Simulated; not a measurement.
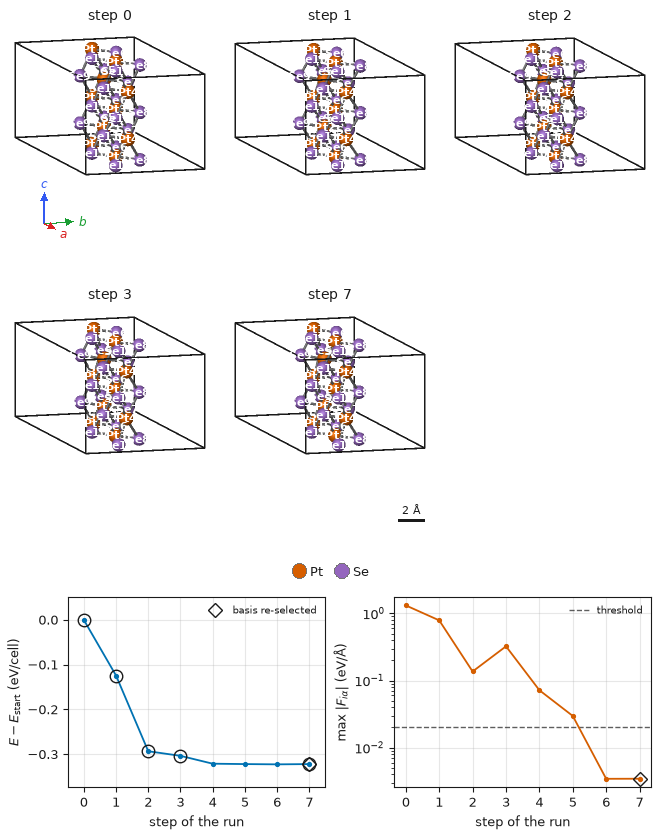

Frames of a relaxation of a wire of composition PtSe2, marked on the history of the run. The picture is a ball-and-stick view of the 2 repeat of the cell, with the vacuum cut short, seen slightly off an axis.

Case: zigzag ribbon, 4 formula units a period, edge spins parallel.

Theory: DFT PBE, scalar-relativistic, plane waves, PAW.

The input:
```yaml
crystal:
  lattice:
    - [20.9, 0.0, 0.0]
    - [0.0, 11.9, 0.0]
    - [0.0, 0.0, 3.7484152507]
  atoms:
    - { symbol: Pt, position: [0.2670175002, 0.5, 0.0] }
    - { symbol: Pt, position: [0.4223391667, 0.5, 0.5] }
    - { symbol: Pt, position: [0.5776608333, 0.5, 1.0] }
    - { symbol: Pt, position: [0.7329824998, 0.5, 0.5] }
    - { symbol: Se, position: [0.2152436113, 0.6099197191, 0.5], spin: 1.0 }
    - { symbol: Se, position: [0.3705652779, 0.6099197191, 0.0] }
    - { symbol: Se, position: [0.5258869444, 0.6099197191, 0.5] }
    - { symbol: Se, position: [0.681208611, 0.6099197191, 1.0] }
    - { symbol: Se, position: [0.318791389, 0.3900802809, 0.5] }
    - { symbol: Se, position: [0.4741130556, 0.3900802809, 1.0] }
    - { symbol: Se, position: [0.6294347221, 0.3900802809, 0.5] }
    - { symbol: Se, position: [0.7847563887, 0.3900802809, 1.0], spin: 1.0 }
basis:
  ecutwfc: 420
kpoints:
  mp_grid: { grid: [1, 1, 14] }
hamiltonian:
  xc: pbe
scf:
  occupations: { method: gaussian, width: 0.05 }
output:
  forces: true
  stress: true
  eigenvalues: true
  populations: true
  write_density: true
  write_potential: true
  elf: true
  volumetric_format: npy
magnetization:
  spin_polarized: true
relax:
  adjacent_minimum: "off"
  f_tol: 0.02
  max_steps: 45
  cell: { fix: [a, b, alpha, beta, gamma], stress_tol: 0.03 }
```

Run as
```bash
dft run input.yaml --threads 4 --pin off --max-ram 11264MiB --backend cpu --events-out ev --progress --plain --runs-dir out
```

Describe the path.

Answer. The largest moves relative to the structure's centre, 0.28 Å, are those of Se5 and Se12. By element the largest moves are Se 0.28 Å, Pt 0.15 Å. Along the periodic axis the drawn cell goes c 7.497 → 7.407 Å (−1.2 %). Near-neighbour distances that change, for instance: Pt1–Se5 2.529 → 2.442 Å, Pt1–Se6 2.529 → 2.481 Å, Pt2–Se9 2.529 → 2.553 Å, Pt2–Se6 2.529 → 2.505 Å. Among the angles between lasting bonds that change: Se5–Pt1–Se9 180.0° → 169.7°, Se5–Pt1–Se6 95.7° → 105.4°, Se5–Pt1–Se5 95.7° → 98.6°. The energy falls by 0.322 eV per cell of the calculation in 6 accepted moves (7 points after the start). Largest force component: 1.3 eV/Å at the start, 0.0034 eV/Å at the end. The SCF was repeated once at an unchanged geometry on a basis and grid sized afresh for the cell, which shifted the energy by 0.6 meV per cell of the calculation at most. The program noted that the starting moments weren't kept. Energy changes below include the shifts from bases selected anew. From step 0 to 1: Se atoms move most (0.19 Å), energy −0.124 eV per cell of the calculation. From step 1 to 2: Se atoms move most (0.12 Å), energy −0.169 eV per cell of the calculation. From step 2 to 3: Se atoms move most (0.16 Å), energy −10.2 meV per cell of the calculation. From step 3 to 7: Se atoms move most (0.05 Å), energy −18.4 meV per cell of the calculation.

| step | E − E(0), meV/atom | largest force component, eV/Å | note |
| --- | --- | --- | --- |
| 0 | 0.00 | 1.3156 |  |
| 1 | -10.36 | 0.7876 |  |
| 2 | -24.44 | 0.1364 |  |
| 3 | -25.29 | 0.3234 |  |
| 4 | -26.75 | 0.0717 |  |
| 5 | -26.82 | 0.0297 |  |
| 6 | -26.87 | 0.0034 |  |
| 7 | -26.82 | 0.0034 | same geometry, new basis |

Time and hardware: the PBE cell relaxation behind this (12 atoms in its input) took 5.4 min of wall time on 4 threads of Intel Xeon 6975P-C (Granite Rapids), with a peak memory of 3.3 GiB. The host was shared with other jobs. The program was a development build.
